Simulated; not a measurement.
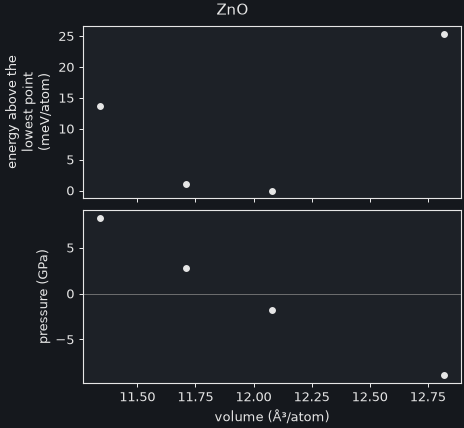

The plot gives the computed energy above the lowest point and pressure against volume for ZnO, space group F-43m (No. 216) (one of a set of cubic test structures, which need not be the stable phase).

Computed with a development build: equation of state of a cubic crystal from periodic Kohn-Sham density functional theory without spin, third-order Birch-Murnaghan fit to the free energies; pressure corrected for the finite basis. Level: HSE06.

| setting | value |
| --- | --- |
| structure type | zinc blende |
| atoms in cell | 2 |
| space group number | 216 |
| lattice centring | face-centred primitive |
| k mesh | 4×4×4 |
| occupation method | Fermi–Dirac |
| occupation width | 0.05 eV |
| wave cutoff | 930 eV |
| datasets | hand-made PAW |
| density tolerance | 1e-10 eV |
| bands | 17 |
| density cutoff ratio | 5 |
| search for lower states | default |
| exchange singularity | regularized |

The point at volume 12.45 Å³/atom is left out of the plot. What does the calculation give there?

```csv
volume (Å³/atom),energy above the lowest point (meV/atom),pressure (GPa)
12.45,8.6,-5.6
```

Caveats: cubic model structure, not the ambient form; modest k-mesh, values are not fully converged in k.
